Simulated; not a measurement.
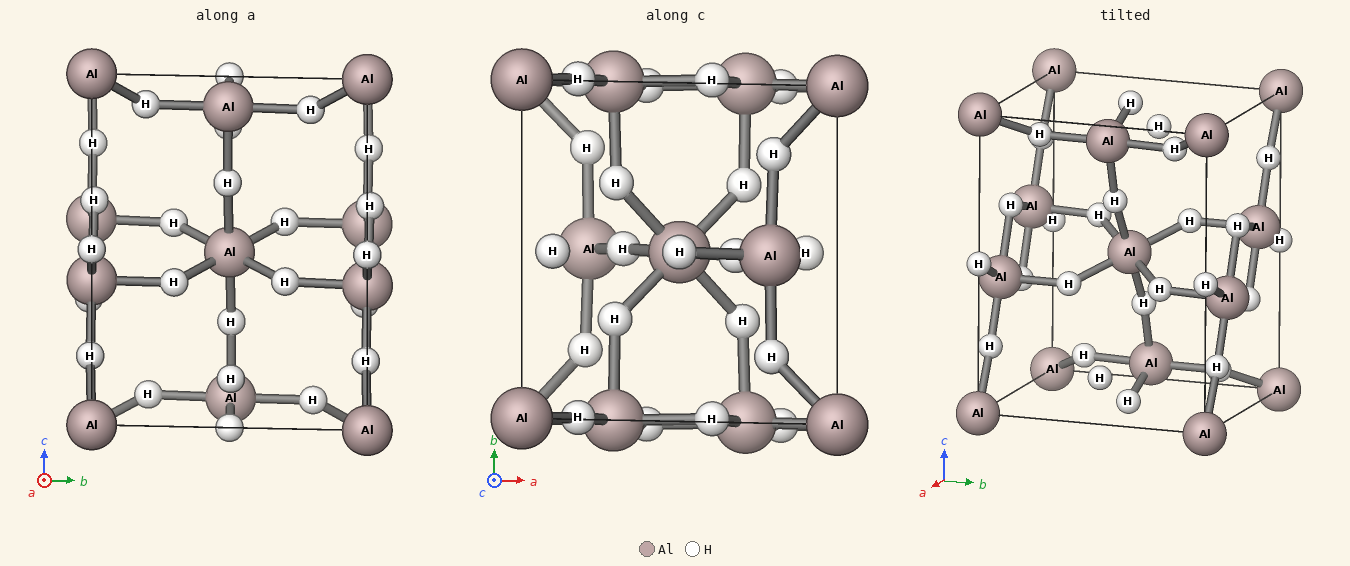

The crystal in a ball-and-stick representation, seen along the a axis, along the c axis and slightly off an axis. The box is the conventional unit cell; atoms on or close to its faces, edges and corners are drawn wherever they repeat.

Cell parameters: a = 5.381 Å, b = 5.776 Å, c = 7.356 Å, α = 91.14°, β = 91.14°, γ = 91.14°.

Bonding distances used: Al–H up to 2.08 Å (cut-off distances).

Formula?

AlH$_{3}$. The cell holds 6 Al, 18 H, counting shared atoms by their share.

What is the coordination of H?

Each H has two Al at about 1.7 to 1.8 Å.

What are the neighbours of Al?

Six H in a distorted octahedral arrangement at about 1.7 to 1.8 Å. Not all metal-metal contacts are counted.

Describe the bonded network.

The bonds build a three-dimensional framework.

The initial geometry was a measured structure from the Crystallography Open Database. The cell was then strained or its atoms displaced on purpose. The atoms were relaxed in a fixed cell with DFT, PBE, plane-wave PAW, scalar-relativistic.

Cost: the run behind this (24 atoms in its input) took 57 s of wall time on one thread of Intel Xeon Platinum 8488C (Sapphire Rapids), with a peak memory of 0.74 GiB. The host was shared with other jobs. The program was a development build.
